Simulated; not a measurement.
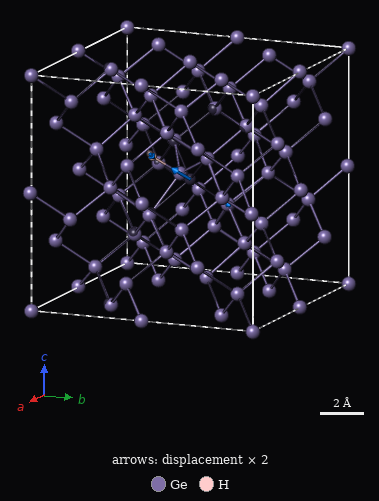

This is a relaxation of a defect cell of composition Ge64H (cell charge +1). The starting structure is drawn faded, the final one solid; blue arrows show the displacements, magnified 2 times.

The picture is a ball-and-stick view of the cell of the calculation (origin shifted), seen slightly off an axis.

Level of theory: DFT, PBEsol, PAW, plane waves. Settings: plane-wave cutoff 420 eV; k-point mesh 1 × 1 × 1; mesh shifted by (0.25, 0.25, 0.25); no spin polarisation; atoms relaxed in a fixed cell; force threshold 0.03 eV/Å; at most 80 steps.

**Which element moves most?**

Germanium: up to 0.61 Å, against 0.23 Å for hydrogen.

**What happened in the run?**

Over 7 geometry steps the energy falls by 0.866 eV per cell of the calculation. The largest force component goes from 0.82 to 0.016 eV/Å. A Ge atom moves most: 0.61 Å along [1 −1 1]. By element the largest moves are Ge 0.61 Å, H 0.23 Å. The lattice vectors keep their values. Near-neighbour distances that change, for instance: Ge–H 2.460 → 1.643 Å, Ge–Ge 2.475 → 2.926 Å, Ge–Ge 2.365 → 2.465 Å, Ge–Ge 2.519 → 2.453 Å. New near contacts form: Ge–H (2.46 → 1.64 Å). Bond angles that change, for instance: Ge–Ge–Ge 109.0° → 92.4°, Ge–Ge–Ge 108.2° → 92.4°, Ge–Ge–Ge 108.2° → 92.9°.

Limits of the set-up: the cell is charged, on a uniform background, and energies carry no finite-size correction.

The PBEsol relaxation behind this (65 atoms in its input) took 16 s of wall time on one NVIDIA GB300 GPU, with 8 threads of Arm Neoverse V2. The command was `dft run in.yaml --threads 8 --pin off --max-ram 118750MiB --runs-dir r --events-out ev --progress --plain --backend cuda --devices 0,`. The host was shared, so the time is rough. The program was a development build.
